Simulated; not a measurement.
This input was run:

```
crystal:
  lattice:
    - [-0.0457441505, 3.0989284748, 3.0973503342]
    - [3.0516061837, 0.0, 3.0516061837]
    - [6.1901817788, 6.1933380601, -0.0869694115]
  atoms:
    - { symbol: Tb, position: [0.5, 0.5, 0.25], spin: 6.81 }
    - { symbol: Te, position: [8.113e-07, 2.1056e-06, -2.5112e-06] }
    - { symbol: Tb, position: [0.5, 0.5, 0.75], spin: -6.81 }
    - { symbol: Te, position: [-8.113e-07, -2.1055e-06, 0.5000025112] }
basis:
  ecutwfc: 420
  ecutrho_ratio: 4
kpoints:
  mp_grid: { grid: [8, 8, 4] }
  band_path:
    path:
      - [[0.0, 0.0, 0.0], [-0.37130003, -0.74260007, -0.74260007]]
      - [[0.37130003, -0.25739993, 0.74260007], [0.5, 0.0, 1.0], [0.0, 0.0, 0.0], [0.0, 0.0, 1.0], [-0.24982667, -0.49965335, 0.50034665]]
      - [[-0.75017333, -0.50034665, -0.50034665], [-0.5, 0.0, 0.0], [0.0, 0.0, 0.0]]
      - [[-0.5, -0.5, 0.0], [0.0, 0.0, 0.0], [0.0, -0.5, 0.0]]
    npoints: 14
hamiltonian:
  xc: pbe
  hubbard: { sites: [{ species: Tb, l: f, u_eff: 6.0 }] }
scf:
  occupations: { method: gaussian, width: 0.05 }
  lower_state_search: "off"
  n_extra_bands: 29
output:
  forces: true
  stress: true
  eigenvalues: true
  populations: true
  hubbard: { sites: [{ species: Tb, l: f }] }
  dos: { projected: true, de: 0.02, nscf_kmesh: { grid: [12, 12, 6] } }
  bader: true
  write_density: true
  write_potential: true
  elf: true
  volumetric_format: npy
magnetization:
  spin_polarized: true
checkpoint:
  read: start.run
  write: ck
  compress: false
  write_wavefunctions: false
  write_every: 100000
```

Launched with:
```bash
dft run input.yaml --threads 2 --pin off --max-ram 2662MiB --backend cpu --events-out ev --progress --plain --runs-dir out
```

What will the band structure look like? The path is Γ–C|C2–Y2–Γ–M2–D|D2–A–Γ|L2–Γ–V2.

A metal: bands cross the Fermi level along this path. The last band that the electron count would fill rises to 0.60 eV above the Fermi level between D2 and A, leaving holes there, and the next band dips to 0.27 eV below it between Y2 and Γ, holding electrons: an overlap of 0.87 eV. Bands cross the Fermi level on Γ–C, Y2–Γ, Γ–M2, M2–D, D2–A, A–Γ, L2–Γ and Γ–V2, and not on C2–Y2. At A the nearest levels lie 1.83 eV below and 0.73 eV above the Fermi level.

The run may have settled in a state above the lowest, so this need not be the ground state. Spin-orbit coupling is left out, which matters for Tb.

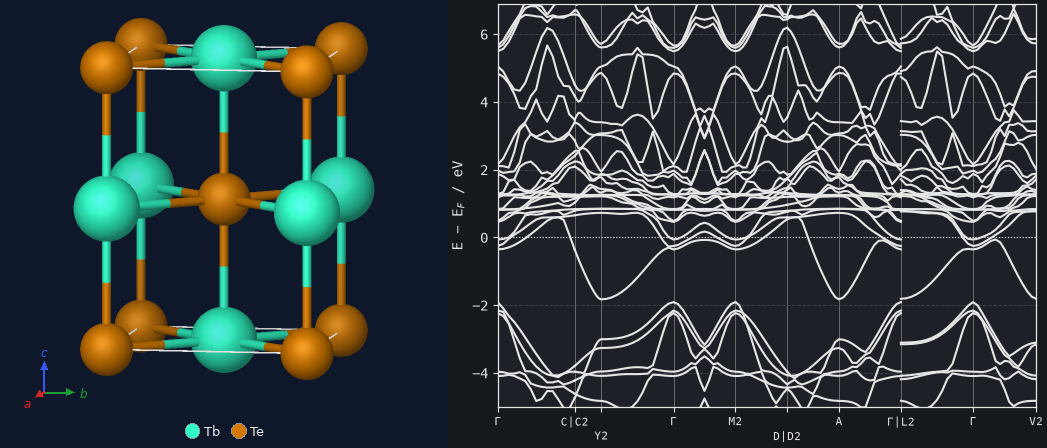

Band structure, beside the structure. Energies are counted from the Fermi level.

Timing: the run behind this (4 atoms in its input, 2 SCF iterations) took 3.2 min of wall time on 2 threads of Arm Neoverse V1, with a peak memory of 1.8 GiB. The host was shared with other jobs. The program was a development build.
